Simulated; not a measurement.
The input:

```
crystal:
  lattice:
    - [2.1965078324, 1.2681543883, 3.6516044293]
    - [-2.1965078324, 1.2681543883, 3.6516044293]
    - [0.0, -2.5363087767, 3.6516044293]
  atoms:
    - { symbol: Mo, position: [0.0, 0.0, 0.0] }
    - { symbol: Ir, position: [0.7379340269, 0.7379340269, 0.7379340269] }
    - { symbol: Ir, position: [0.2620659731, 0.2620659731, 0.2620659731] }
    - { symbol: Ir, position: [0.5, 0.5, 0.5] }
basis:
  ecutwfc: 420
kpoints:
  mp_grid: { grid: [12, 12, 12] }
  band_path:
    path:
      - [[0.0, 0.0, 0.0], [0.5, 0.5, 0.5], [0.75292787, 0.24707213, 0.5]]
      - [[0.5, -0.24707213, 0.24707213], [0.5, 0.0, 0.0], [0.0, 0.0, 0.0], [0.37353606, -0.37353606, 0.0]]
      - [[0.62646394, 0.0, 0.37353606], [0.5, 0.0, 0.5], [0.0, 0.0, 0.0]]
    npoints: 14
hamiltonian:
  xc: pbe
scf:
  occupations: { method: gaussian, width: 0.1 }
  n_extra_bands: 10
output:
  forces: true
  stress: true
  eigenvalues: true
  populations: true
  dos: { projected: true, de: 0.02, nscf_kmesh: { grid: [15, 15, 15] } }
  bader: true
  write_density: true
  write_potential: true
  elf: true
  volumetric_format: npy
```

Launched with:
```bash
dft run input.yaml --threads 1 --pin off --max-ram 2560MiB --backend cpu --events-out ev --progress --plain --runs-dir out
```

What will the band structure and density of states look like? The path is Γ–T–H2|H0–L–Γ–S0|S2–F–Γ.

A metal: 3 bands cross the Fermi level along this path. Bands cross the Fermi level on every line of the path. At L the nearest levels lie 0.11 eV below and 0.13 eV above the Fermi level. The density of states at the Fermi level isn't well fixed here: it changes fast, and within 0.3 eV it runs from 2.7 to 6.7 per eV and cell.

The structure is an invented one, so it need not be a known or stable phase. Spin-orbit coupling is left out, which matters for Ir.

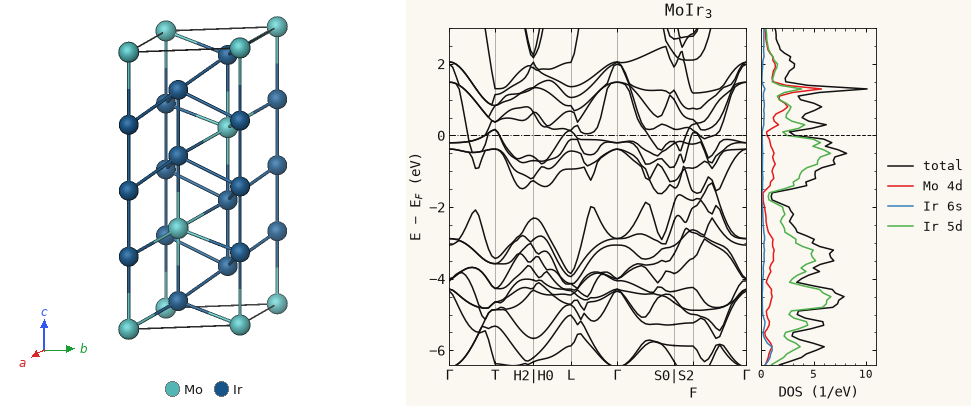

Band structure and density of states, beside the structure. Energies are counted from the Fermi level. The partial curves are projected on Löwdin-orthogonalised atomic shells.

The PBE single point behind this (4 atoms in its input) took 2.1 min on one thread of Intel Xeon Platinum 8259CL (Skylake/Cascade Lake), with a peak memory of 0.84 GiB. The host was shared, and the program was a development build.
